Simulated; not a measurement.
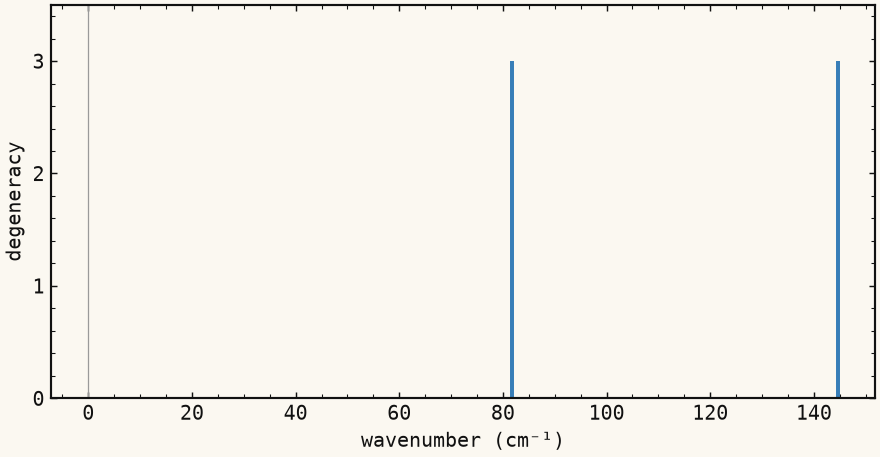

Figure. Zone-centre optical phonon frequencies (the three acoustic modes are left out) for Rb₂S, space group Fm-3m (No. 225) (cell built by us, not taken from a database).

No frequency is imaginary, so the structure is stable to these displacements (zone-boundary modes weren't tested here). The highest mode lies at 144.6 cm⁻¹ (without the field of polar modes). The optical modes lie at 81.8 (×3), 144.6 (×3) cm⁻¹.

Calculation: harmonic phonon frequencies at the zone centre with atoms at rest in the given cell, without the long-range term of polar modes, the three translations left out, imaginary frequencies are negative; plane waves with PAW datasets, Γ-centred k mesh. Level: PBEsol, no spin polarisation.

- wave cutoff: 420 eV
- k mesh: 6×6×6
- occupations: fixed
- pressure: 0 GPa
- phonon method: linear response

The given structure:
```xyz
3
Lattice="0.0000 3.8400 3.8400 3.8400 0.0000 3.8400 3.8400 3.8400 0.0000" Properties=species:S:1:pos:R:3 pbc="T T T"
S     0.0000    0.0000    0.0000
Rb    1.9200    1.9200    1.9200
Rb    5.7600    5.7600    5.7600
```

Cost: the PBEsol phonon run behind this took 38 s (wall time) on one thread (processor not recorded). Launch command: `dft run input.yaml --threads 1 --pin off --max-ram 1228MiB --backend cpu --events-out ev --progress --plain --runs-dir out`. The program was a development build.
